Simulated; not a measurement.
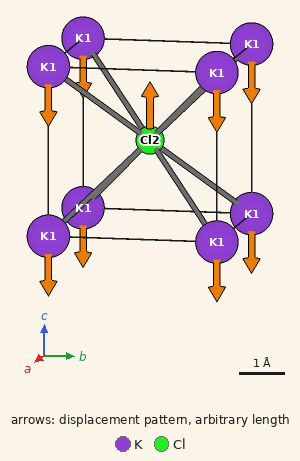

The lowest optical mode of a crystal of KCl (a generated structure) at a fixed volume, space group Pm-3m (No. 221), at the zone centre. The orange arrows are the displacements of the atoms (eigenvector over the root of the mass), of arbitrary overall length and sign. The picture is a ball-and-stick view of the cell of the calculation, seen slightly off an axis.

These are results of DFT PBE, scalar-relativistic, plane waves, PAW, not measurements. Set-up: plane-wave cutoff 420 eV; k-point mesh 6 × 6 × 6; occupations fixed; no spin polarisation.

Frequencies are those without the non-analytic (LO–TO) term.

> Is the structure stable against all modes at this point?

Yes: this softest mode has a real frequency, and so have all others here. That speaks for this wave vector alone: the rest of the zone isn't judged here. This is the T₁u mode (triply degenerate; one member of the set is drawn) at 97 cm⁻¹, the only optical level, infrared-active by symmetry. The Cl sublattice moves against the K sublattice, along c; the kinetic energy is shared as Cl 52 %, K 48 %. Its infrared intensity is 5.3 (D/Å)²/amu for the set. The value is the transverse one; the longitudinal partner lies at 189 cm⁻¹.

The PBE phonon run behind this needed 9.6 s of wall time on one thread (processor not recorded). Launch command: `dft run input.yaml --threads 1 --pin off --max-ram 1228MiB --backend cpu --events-out ev --progress --plain --runs-dir out`. The program was a development build.
